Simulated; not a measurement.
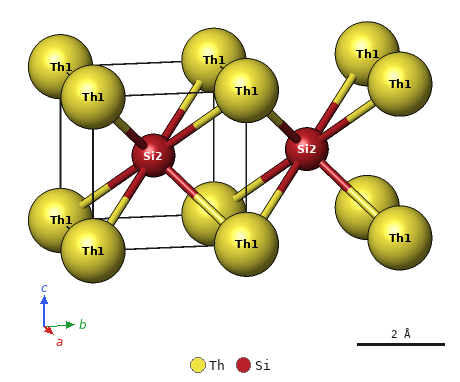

The starting point is a crystal of ThSi (built on the CsCl type). Style: ball-and-stick. Shown: the cell of the calculation, repeated 1 × 2 × 1 with one cell outlined, slightly off an axis.

The calculation used DFT r2SCAN, scalar-relativistic, plane waves, PAW. Settings: plane-wave cutoff 500 eV; k-point mesh 10 × 10 × 10; occupations gaussian; smearing width 0.05 eV; no spin polarisation.

The variant: The cell is strained by +1.0 % along [1 0 −1], −1.0 % along [1 0 1], none along the third axis (volume 0.0 %), the atoms keeping their fractional coordinates. No relaxation follows.

### What is the effect?

Energy change: −1.3 meV per atom. Pressure: 0.0 GPa before, 0.0 GPa after. The principal stresses (compression positive) are 1.0 GPa along [1 0 −1], 0.2 GPa along b, −1.0 GPa along [1 0 1]. All forces vanish by symmetry. It is metallic before and after. Near-neighbour distances before and after: Si–Th 3.151 → 3.130 to 3.172 Å. The space group (tolerance 0.01 Å) goes from Pm-3m (No. 221) to Cmmm (No. 65).

Time and hardware: of two timed runs behind this (r2SCAN single point; inputs of 2 atoms), the shorter took 3.9 s of wall time and the longer 10 s, on 2 threads of Arm Neoverse V1. The hosts were shared with other jobs. The program was a development build.
